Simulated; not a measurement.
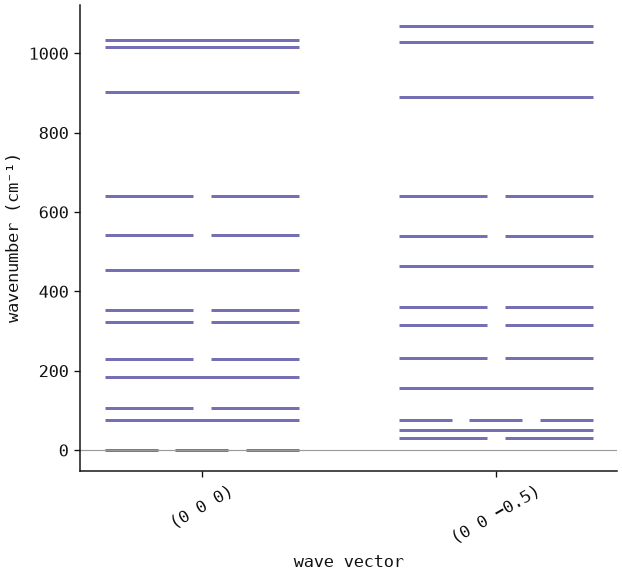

The figure shows the phonon frequencies at several wave vectors (in fractions of the reciprocal vectors of the given cell). Imaginary frequencies are drawn as negative.

Calculation: harmonic phonon frequencies at the irreducible points of a q mesh with atoms at rest in the given cell, q in fractions of the reciprocal cell vectors, no long-range term at q = 0, imaginary frequencies are negative, the first points where there are many; plane waves with PAW datasets. Level: PBE, no spin polarisation.

### For which of these solids was it computed?
A. Si, P6_122 (No. 178), 22.2 Å³/atom
B. MgS, P6_3mc (No. 186), 23.1 Å³/atom
C. V₂O₅, P6mm (No. 183), 21.0 Å³/atom

C, V₂O₅: modes from 0.0 to 1069.2 cm⁻¹. The others give: MgS, modes from 0.0 to 387.2 cm⁻¹; Si, modes from 0.0 to 494.5 cm⁻¹.

For MgS, limits of the calculation: response not fully shown to be converged on the k mesh.

For Si, limits of the calculation: response not fully shown to be converged on the k mesh.

For V₂O₅, limits of the calculation: vibrations at or below zero.

Run times: 3 timed runs behind this (PBE phonon) took 4.6 to 31 min of wall time each, on one thread of Arm Neoverse V1 or Arm Neoverse V2. Launch command: `dft run input.yaml --threads 1 --pin off --max-ram 2560MiB --backend cpu --events-out ev --progress --plain --runs-dir out`. The hosts were shared, so the times are rough. The program was a development build.
